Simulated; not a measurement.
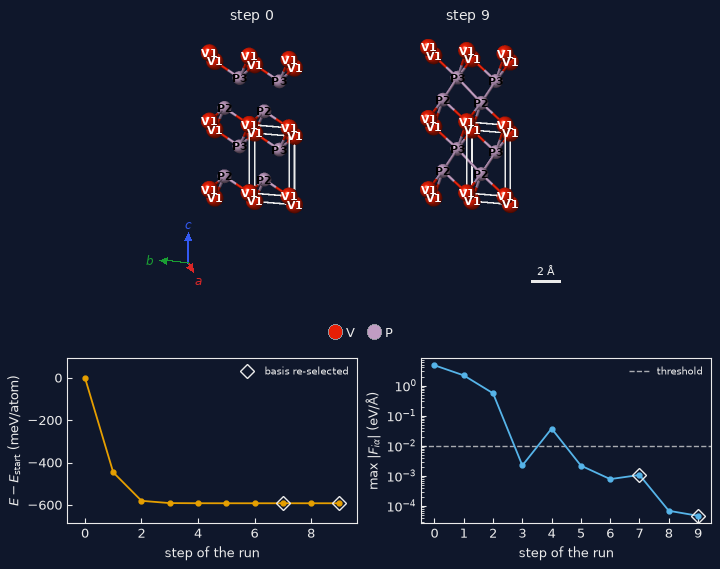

First and last geometry of a relaxation of a crystal of VP₂ (built on the CdI2 type), with the history of the run. Style: ball-and-stick. Shown: the cell of the calculation, repeated 1 × 2 × 2 with one cell outlined, from a free direction.

Computed with DFT PBEsol, scalar-relativistic, plane waves, PAW.

The input:
```yaml
crystal:
  lattice:
    - [3.0762226477, 0.0, 0.0]
    - [-1.5381113239, 2.6640869606, 0.0]
    - [0.0, 0.0, 4.9625855921]
  atoms:
    - { symbol: V, position: [0.0, 0.0, 0.0], spin: 1.0 }
    - { symbol: P, position: [0.3333333333, 0.6666666667, 0.252] }
    - { symbol: P, position: [0.6666666667, 0.3333333333, 0.748] }
basis:
  ecutwfc: 420
  ecutrho_ratio: 4
kpoints:
  mp_grid: { grid: [12, 12, 6] }
hamiltonian:
  xc: pbesol
scf:
  occupations: { method: gaussian, width: 0.05 }
output:
  forces: true
  stress: true
  eigenvalues: true
  populations: true
magnetization:
  spin_polarized: true
relax:
  f_tol: 0.01
  max_steps: 60
  cell: { stress_tol: 0.04 }
```

Launched with:
```bash
dft run input.yaml --threads 4 --pin off --max-ram 4096MiB --backend cpu --events-out ev --progress --plain --runs-dir out
```

> What do the curves and the structures tell?

It converged. Over 7 accepted moves (9 points after the start) the energy falls by 592 meV per atom. Largest force component: 4.7 eV/Å at the start, under 0.0001 eV/Å at the end. The pressure goes from 32.51 to 0.00 GPa. The SCF was repeated twice at an unchanged geometry on a basis and grid sized afresh for the cell, which shifted the energy by less than 0.05 meV per atom at most. The largest moves relative to the cell, 0.35 Å, are those of P2 and P3. P2 goes along +c. V stays in place. Cell: a = b 3.076 → 2.957 Å (−3.9 %), c 4.963 → 5.169 Å (+4.2 %). Volume −3.7 %. Near-neighbour distances that change, for instance: P2–P3 3.035 → 2.535 Å, V1–P2 2.172 → 2.373 Å, V1–V1 3.076 → 2.957 Å. Among the angles between lasting bonds that change: P2–V1–P3 89.8° → 102.9°, V1–P2–V1 90.2° → 77.1°, P2–V1–P2 90.2° → 77.1°. The space group stays P-3m1 (No. 164). The program noted that the starting moments weren't kept. Cost: 45 s on 4 threads of Arm Neoverse N1, with other jobs on the host, peak memory 0.48 GiB.

```json
{"step": "0", "E − E(0), meV/atom": "0.00", "largest force component, eV/Å": "4.7402", "pressure, GPa": "32.51", "volume, Å³/atom": "13.557", "note": ""}
{"step": "1", "E − E(0), meV/atom": "-446.35", "largest force component, eV/Å": "2.1860", "pressure, GPa": "10.41", "volume, Å³/atom": "13.388", "note": ""}
{"step": "2", "E − E(0), meV/atom": "-580.58", "largest force component, eV/Å": "0.5551", "pressure, GPa": "0.09", "volume, Å³/atom": "12.816", "note": ""}
{"step": "3", "E − E(0), meV/atom": "-591.33", "largest force component, eV/Å": "0.0022", "pressure, GPa": "-1.26", "volume, Å³/atom": "13.187", "note": ""}
{"step": "4", "E − E(0), meV/atom": "-591.98", "largest force component, eV/Å": "0.0373", "pressure, GPa": "-0.46", "volume, Å³/atom": "13.086", "note": ""}
{"step": "5", "E − E(0), meV/atom": "-592.10", "largest force component, eV/Å": "0.0022", "pressure, GPa": "-0.10", "volume, Å³/atom": "13.060", "note": ""}
{"step": "6", "E − E(0), meV/atom": "-592.11", "largest force component, eV/Å": "0.0008", "pressure, GPa": "0.01", "volume, Å³/atom": "13.053", "note": ""}
{"step": "7", "E − E(0), meV/atom": "-592.10", "largest force component, eV/Å": "0.0011", "pressure, GPa": "0.01", "volume, Å³/atom": "13.053", "note": "same geometry, new basis"}
{"step": "8", "E − E(0), meV/atom": "-592.10", "largest force component, eV/Å": "0.0001", "pressure, GPa": "0.00", "volume, Å³/atom": "13.053", "note": ""}
{"step": "9", "E − E(0), meV/atom": "-592.10", "largest force component, eV/Å": "0.0000", "pressure, GPa": "0.00", "volume, Å³/atom": "13.053", "note": "same geometry, new basis"}
```
